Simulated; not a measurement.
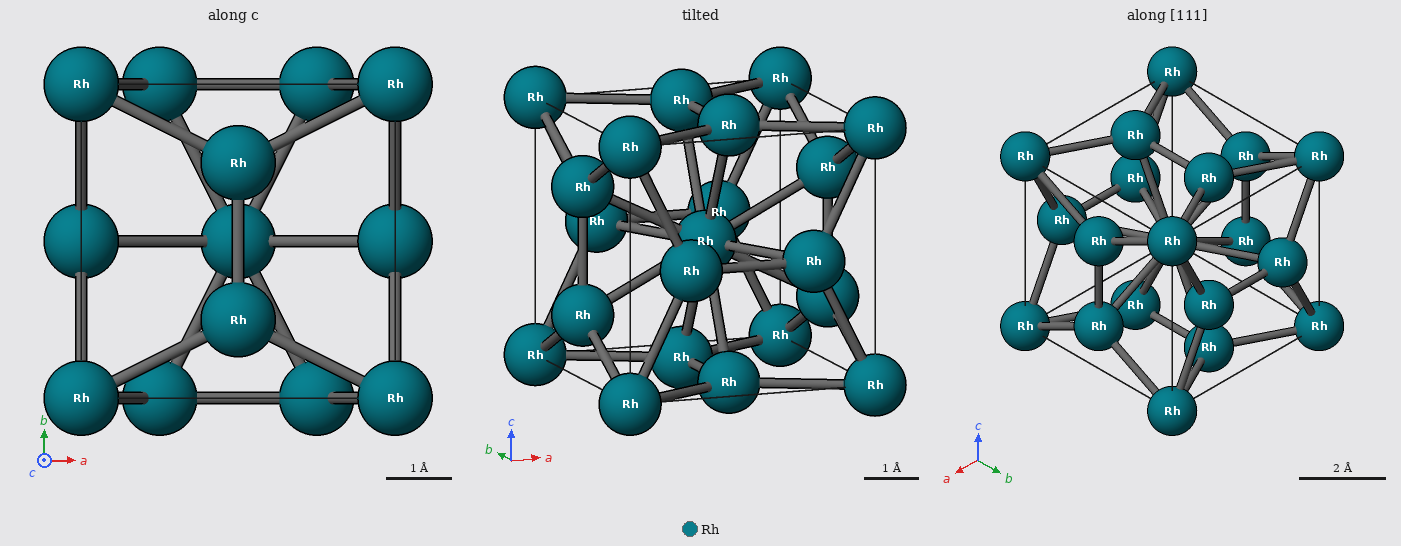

This ball-and-stick model is shown along the c axis, slightly off an axis and along [111]. Atoms at the boundary of the conventional unit cell (the box) are drawn once for each face, edge or corner they touch. Cell: a = 4.882 Å, b = 4.882 Å, c = 4.882 Å, α = 90.00°, β = 90.00°, γ = 90.00°.

Explain the picture.

- The element is rhodium.
- It belongs to space group Pm-3n (No. 223) and has a primitive cubic lattice.
- This arrangement goes by the name β-tungsten (A15) type.
- The cell holds eight atoms.
- Neighbours within bonding distance: Rh 6 to 12 (mean 7.5). Some metal-metal contacts may not be counted.

Its origin is a textbook structure type filled with this element (whether it is the usual form wasn't checked). The geometry is the end of a relaxation with the program, DFT PBE, scalar-relativistic, plane waves, PAW.

Cost: the PBE cell relaxation behind this (8 atoms in its input) took 66 s on one thread (processor not recorded). The program was a development build.
